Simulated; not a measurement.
# PtTe2: geometry relaxation (part 2 of 2)

Continued. System: PtTe2 (3 atoms in the cell). Method: DFT, r2SCAN+rVV10, plane waves, PAW, no spin polarisation; cutoff 500 eV, 6×6×4 k-mesh, Fermi–Dirac smearing of 0.02 eV. The structure was built on a prototype by a generator. The geometry comes from this level: pbe-d3bj.

Geometry of the input (Å; fractional positions):
```
4.0482  0.0000  0.0000
-2.0241  3.5059  0.0000
0.0000  0.0000  5.1370
Pt 0.0000  0.0000  0.0000
Te 0.3333  0.6667  0.2648
Te 0.6667  0.3333  0.7352
```

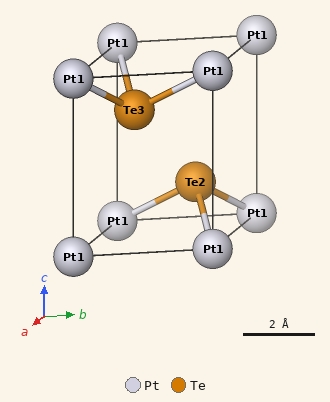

Fig. 1: The geometry at step 3 of the log (ball-and-stick view of the cell of the calculation, seen slightly off an axis; atoms are numbered from 1 in the order of the input).

What the program printed, continued
```
relax step   6: F+E_penalty+E_count = -26520.76158158 eV  Δ(F+E_penalty+E_count) = -4.736e-4 eV  max|allowed force component| = 3.318e-3 eV/Å  Δτ_max = 0.0000 Å  P = +0.032 GPa  Ω = 74.962 Å³  stress off target by 5.56e-2 GPa  SCF on the basis re-selected at this cell (its energy is not comparable with the rows above)  (6 SCF iters)
basis re-selected at this cell: Δ(F+E_penalty+E_count) = -4.736e-4 eV, ΔP = +0.005 GPa vs the last step (what re-selecting the basis moved, of the pressure what is left beyond the Pulay correction that the steps carried, after the strain that the cell walked since its last selection, with what the two solves' SCF thresholds leave and, on support functions, any second-order correction that the steps lacked; it is no measure of the basis error at this ecutwfc). This SCF's stress stands 5.56e-2 GPa from its target on what of the cell is left free (relax.cell.stress_tol is 5.00e-2 GPa) and its largest allowed force component is 3.32e-3 eV/Å (relax.f_tol is 5.00e-3 eV/Å): not within both, so this SCF does not close the relaxation
Crystal: 3 atoms, lattice volume = 75.002 Å³
rVV10 density: all electrons in the spheres
iter 1 solved again at ethr=2.12e-9 eV; its pass at ethr=3.10e-3 eV (dr2=1.06e-6 eV) is discarded
SCF iter   1: F=—  HF=-26520.761553 eV  |F-HF|=—  |Δ(HF+E_count)|=         —  Δρ=4.32e-5  dr2=9.67e-7  dr2_τ=3.20e-5  ethr=2.12e-9  ⟨swp⟩=3.2  Hψ=4070  notcnv=0
preconditioner: auto → LDOS  [insulator: Δε(μ)=0.144 eV  Ē_g=9.396 eV  σ=0.020 eV  W_gap=0.83  n_scr=22 (ndim 8)  ℏωp=20.1 eV  f_vac=0.015  D(μ)=0.59/eV (n_scr^D=2)  ε∞_Penn≈5.6  β→1.0]
SCF iter   2: F=—  HF=-26520.761582 eV  |F-HF|=—  |Δ(HF+E_count)|=   2.99e-5  Δρ=2.84e-5  dr2=6.04e-7  dr2_τ=6.41e-8  ethr=1.93e-9  ⟨swp⟩=2.8  Hψ=1377  notcnv=0
SCF iter   3: F=—  HF=-26520.761582 eV  |F-HF|=—  |Δ(HF+E_count)|=   1.16e-7  Δρ=9.52e-6  dr2=6.80e-8  dr2_τ=7.99e-9  ethr=1.21e-9  ⟨swp⟩=2.0  Hψ=1244  notcnv=0
SCF iter   4: F=—  HF=-26520.761582 eV  |F-HF|=—  |Δ(HF+E_count)|=   1.25e-8  Δρ=3.40e-6  dr2=1.39e-8  dr2_τ=3.45e-9  ethr=1.36e-10  ⟨swp⟩=2.0  Hψ=925  notcnv=0
SCF iter   5: F=-26520.761582 eV  HF=-26520.761582 eV  |F-HF|=2.40e-10  |Δ(HF+E_count)|=   1.76e-9  Δρ=7.22e-7  dr2=3.66e-10  dr2_τ=2.39e-11  ethr=1.54e-11  ⟨swp⟩=4.9  Hψ=2615  notcnv=0
SCF 7 converged in 5 iterations: F = -26520.761582 eV  dr2 = 3.66e-10
relax step   7: F+E_penalty+E_count = -26520.76158234 eV  Δ(F+E_penalty+E_count) = -7.609e-7 eV  max|allowed force component| = 4.633e-4 eV/Å  Δτ_max = 0.0003 Å  P = +0.003 GPa  Ω = 75.002 Å³  energy of the carried Pulay correction = -7.429e-6 eV  (5 SCF iters, dr2 threshold 7.72e-9 eV, accepted)
rVV10 density: all electrons in the spheres
iter 1 solved again at ethr=8.95e-8 eV; its pass at ethr=3.10e-3 eV (dr2=4.47e-5 eV) is discarded
SCF iter   1: F=—  HF=-26520.761588 eV  |F-HF|=—  |Δ(HF+E_count)|=         —  Δρ=2.09e-6  dr2=6.96e-10  dr2_τ=2.01e-9  ethr=8.95e-8  ⟨swp⟩=3.9  Hψ=5058  notcnv=0
eigensolver tolerance schedule: the retry pair's looser diagonalisation over-reported the residual by 64288.78 of it (diagonalisation noise at an unbounded share of the residual, at the tolerance the schedule requests for it); recorded, not acted on — ethr = c·dr2/N_el stays at c = 1.0e-1
SCF iter   2: F=—  HF=-26520.761593 eV  |F-HF|=—  |Δ(HF+E_count)|=   4.56e-6  Δρ=1.16e-6  dr2=1.11e-9  dr2_τ=1.81e-10  ethr=1.39e-12  ⟨swp⟩=4.0  Hψ=2082  notcnv=0
SCF iter   3: F=-26520.761593 eV  HF=-26520.761593 eV  |F-HF|=1.82e-11  |Δ(HF+E_count)|=  3.57e-10  Δρ=2.69e-7  dr2=1.91e-11  dr2_τ=8.78e-12  ethr=1.00e-12  ⟨swp⟩=5.0  Hψ=4037  notcnv=0
SCF 8 converged in 3 iterations: F = -26520.761593 eV  dr2 = 1.91e-11
relax step   8: F+E_penalty+E_count = -26520.76159289 eV  Δ(F+E_penalty+E_count) = -1.055e-5 eV  max|allowed force component| = 4.679e-4 eV/Å  Δτ_max = 0.0000 Å  P = +0.003 GPa  Ω = 75.002 Å³  stress off target by 2.97e-3 GPa  SCF on the basis re-selected at this cell (its energy is not comparable with the rows above)  (3 SCF iters)
```

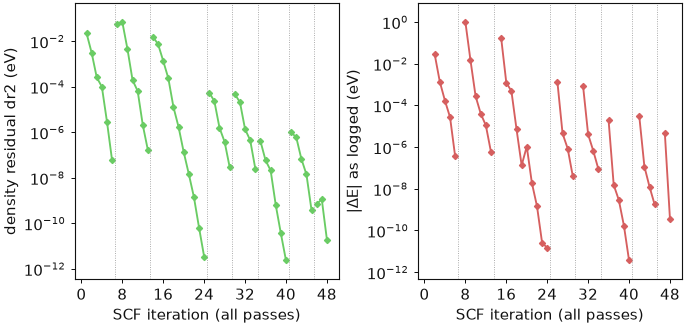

Fig. 2: Convergence of the self-consistent field: density residual dr2 and size of the energy change against the SCF iteration. The dotted lines part the SCF passes of the relaxation: geometry steps, rejected trials and re-solves on a re-selected basis. The 8 passes take 3 to 11 iterations each, 48 in all.

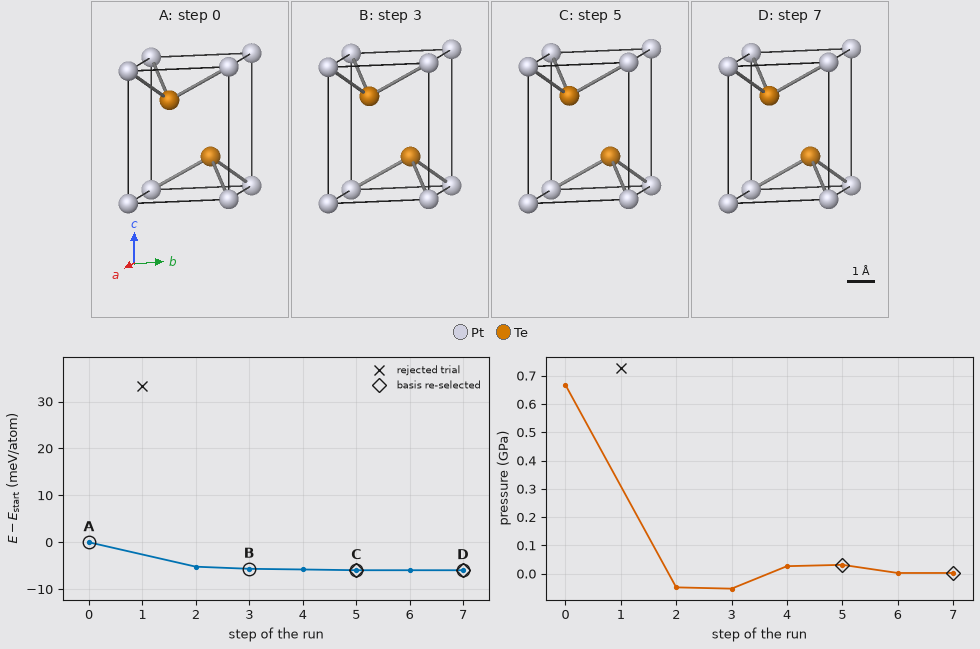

Fig. 3: Frames of the relaxation (ball-and-stick view of the cell of the calculation, seen slightly off an axis) above the curves, on which the letters mark them (the first geometry is step 0 here and step 1 in the log).

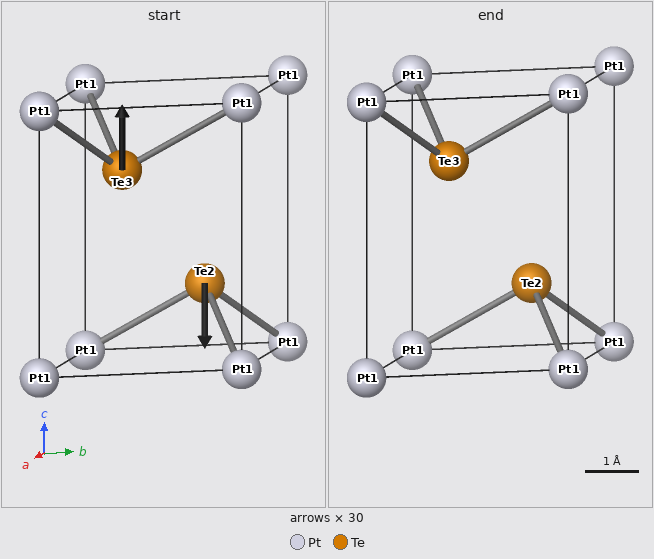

Fig. 4: Before (left) and after (right) the relaxation, at one scale (ball-and-stick view of the cell of the calculation, seen slightly off an axis). The black arrows give the displacements (without the part carried along by the change of the cell), magnified 30 times. The largest moves relative to the cell, 0.042 Å, are those of Te2 and Te3. Pt stays in place. The volume changes by +2.9 %, with a = b 4.048 → 4.038 Å (−0.2 %), c 5.137 → 5.311 Å (+3.4 %). The space group stays P-3m1 (No. 164). The energy falls by 5.9 meV per atom in 5 geometry steps. The largest force component goes from 0.19 to 0.00047 eV/Å. Pressure: 0.67 GPa at the start and 0.00 GPa at the end. The line search rejected the trial step at point 1 (counted from 0) and went back. The energy change given includes the shifts at the re-selections in mid-walk, which come without any move. A last SCF at the same geometry on a re-selected plane-wave basis shifts the energy by next to nothing (0.0 meV per atom). (Atoms are counted from 1 in the order of the input.)

```
basis re-selected at this cell: Δ(F+E_penalty+E_count) = -1.055e-5 eV, ΔP = +0.000 GPa vs the last step (what re-selecting the basis moved, of the pressure what is left beyond the Pulay correction that the steps carried, after the strain that the cell walked since its last selection, with what the two solves' SCF thresholds leave and, on support functions, any second-order correction that the steps lacked; it is no measure of the basis error at this ecutwfc). This SCF's stress stands 2.97e-3 GPa from its target on what of the cell is left free (relax.cell.stress_tol is 5.00e-2 GPa) and its largest allowed force component is 4.68e-4 eV/Å (relax.f_tol is 5.00e-3 eV/Å): within both
SCF converged after 3 iterations
Free energy (F): -26520.761593 eV
Harris-Foulkes:  -26520.761593 eV  (|F-HF|=1.82e-11)
Internal energy: -26520.760802 eV  (E = F + TS)
E sigma→0 (E₀):  -26520.761198 eV
Entropy (-TS):   -0.000791 eV (-0.264 meV/atom)
Fermi energy:    13.241245 eV
--- Per-component energies (eV) ---
  E_band       = -761.393965
  E_kinetic    = 999.609464
  E_local      = -4584.290957  (includes V_loc(G=0)·N_el)
  E_nonlocal   = -419.966368
  E_hartree    = 2425.507554
  E_xc         = -474.478849
  E_vxc        = -561.740554  (∫ρ·V_xc dr)
  E_paw        = -18853.214476  (= ΣΔE_a)
  E_vpaw       = -1081.425219  (= ΣTr[D̂ρ^β])
  E_aug_tail   = 0.000152  (compensation charges beyond the density's cutoff)
  E_vtau       = 35.404229  (kinetic-family band-sum trace: ∫τ·v_τ [+ j·A + Jᵃ·Aᵃ] dr)
  E_ewald      = -5614.265538
  E_core_change = 0.338216  (= ΣΔE_core)
  E_smearing   = -0.000791  (= −TS)
  E_closure    = -0.000000  (closes the sum)
  Σ components = -26520.761593   (vs F -26520.761593, Δ=0.00e0)
--- Forces (eV/Å), atoms counted from 1 ---
  atom   1  Pt     0.00000000     0.00000000     0.00000000
  atom   2  Te     0.00000000    -0.00000000    -0.00046795
  atom   3  Te     0.00000000     0.00000000     0.00046795
  max |Σ_I F_I| component: 1.73e-18 eV/Å
--- Stress (GPa, compression-positive) ---
        0.002703      -0.000000      -0.000000
       -0.000000       0.002703      -0.000000
        0.000000      -0.000000       0.002966
  P = ⅓ Tr σ = 0.0028 GPa (0.028 kbar)
--- Relaxed structure (6 steps of the walk, 5 accepted, 2 SCFs on fresh bases) ---
  F+E_penalty+E_count = -26520.76159289 eV   max|allowed force component| = 4.679e-4 eV/Å   (the final SCF, on the basis selected at the relaxed cell)
  cell:  # Å, volume = 75.0023 Å³
    - [4.0381770484932025, 1.990719524513169e-33, 1.6283777173259175e-17]
    - [-2.0190885242466012, 3.4971639089743785, -8.141888586629588e-18]
    - [2.0663406484317856e-17, 1.7761898498851094e-34, 5.310961573247526]
  atoms:
    - { symbol: Pt, position: [8.660176824970157e-36, 1.831149224132725e-35, 1.75880380695802e-21] }
    - { symbol: Te, position: [0.3333333333333333, 0.6666666666666666, 0.25684632562179444] }
    - { symbol: Te, position: [0.6666666666666666, 0.3333333333333333, 0.7431536743782056] }
```

Trajectory as extended XYZ (Å, eV, eV/Å), 8 frames, from step=1 to step=8
```
3
Lattice="4.0482 0.0000 0.0000 -2.0241 3.5059 0.0000 0.0000 0.0000 5.1370" Properties=species:S:1:pos:R:3:forces:R:3 step=1 energy=-26520.74373 pressure_GPa=0.67
Pt    0.0000    0.0000    0.0000    0.0000   0.0000   0.0000
Te    0.0000    2.3372    1.3603    0.0000   0.0000  -0.1937
Te    2.0241    1.1686    3.7767    0.0000   0.0000   0.1937
3
Lattice="4.1042 0.0000 0.0000 -2.0521 3.5543 0.0000 0.0000 0.0000 5.3877" Properties=species:S:1:pos:R:3:forces:R:3 step=2 energy=-26520.64380 pressure_GPa=0.73 accepted=F
Pt    0.0000    0.0000    0.0000    0.0000   0.0000   0.0000
Te    0.0000    2.3695    1.2609    0.0000   0.0000   0.9549
Te    2.0521    1.1848    4.1267    0.0000   0.0000  -0.9549
3
Lattice="4.0534 0.0000 0.0000 -2.0267 3.5103 0.0000 0.0000 0.0000 5.2573" Properties=species:S:1:pos:R:3:forces:R:3 step=3 energy=-26520.75933 pressure_GPa=-0.05
Pt    0.0000    0.0000    0.0000    0.0000   0.0000   0.0000
Te    0.0000    2.3402    1.3509    0.0000   0.0000   0.0473
Te    2.0267    1.1701    3.9064    0.0000   0.0000  -0.0473
3
Lattice="4.0461 0.0000 0.0000 -2.0230 3.5040 0.0000 0.0000 0.0000 5.2845" Properties=species:S:1:pos:R:3:forces:R:3 step=4 energy=-26520.76068 pressure_GPa=-0.05
Pt    0.0000    0.0000    0.0000    0.0000   0.0000   0.0000
Te    0.0000    2.3360    1.3577    0.0000   0.0000   0.0205
Te    2.0230    1.1680    3.9268    0.0000   0.0000  -0.0205
3
Lattice="4.0385 0.0000 0.0000 -2.0193 3.4975 0.0000 0.0000 0.0000 5.3071" Properties=species:S:1:pos:R:3:forces:R:3 step=5 energy=-26520.76111 pressure_GPa=0.03
Pt    0.0000    0.0000    0.0000    0.0000   0.0000   0.0000
Te    0.0000    2.3317    1.3634    0.0000   0.0000   0.0034
Te    2.0193    1.1658    3.9437    0.0000   0.0000  -0.0034
3
Lattice="4.0385 0.0000 0.0000 -2.0193 3.4975 0.0000 0.0000 0.0000 5.3071" Properties=species:S:1:pos:R:3:forces:R:3 step=6 energy=-26520.76158 pressure_GPa=0.03
Pt    0.0000    0.0000    0.0000    0.0000   0.0000   0.0000
Te    0.0000    2.3317    1.3634    0.0000   0.0000   0.0033
Te    2.0193    1.1658    3.9437    0.0000   0.0000  -0.0033
3
Lattice="4.0382 0.0000 0.0000 -2.0191 3.4972 0.0000 0.0000 0.0000 5.3110" Properties=species:S:1:pos:R:3:forces:R:3 step=7 energy=-26520.76158 pressure_GPa=0.00
Pt    0.0000    0.0000    0.0000    0.0000   0.0000   0.0000
Te    0.0000    2.3314    1.3641    0.0000   0.0000  -0.0005
Te    2.0191    1.1657    3.9469    0.0000   0.0000   0.0005
3
Lattice="4.0382 0.0000 0.0000 -2.0191 3.4972 0.0000 0.0000 0.0000 5.3110" Properties=species:S:1:pos:R:3:forces:R:3 step=8 energy=-26520.76159 pressure_GPa=0.00
Pt    0.0000    0.0000    0.0000    0.0000   0.0000   0.0000
Te    0.0000    2.3314    1.3641    0.0000   0.0000  -0.0005
Te    2.0191    1.1657    3.9469    0.0000   0.0000   0.0005
```

Results in brief

```tsv
quantity	value
outcome	converged
space group (tolerance 0.01 Å)	P-3m1 (164)
electrons treated	50
free energy	−26520.7616 eV
Fermi energy	13.241 eV
pressure	0.00 GPa
final volume	75.00 Å³
largest force (length of the vector) at the end	under 0.001 eV/Å
final cell	a = 4.038 Å, b = 4.038 Å, c = 5.311 Å, α = 90.00°, β = 90.00°, γ = 120.00°
hardware	2 threads of Arm Neoverse V1, 24 GiB of memory available, shared host
wall time	49 s (CPU time 97 s)
peak memory	0.61 GiB
```

Notes

Spin–orbit coupling is left out, which matters for Pt.
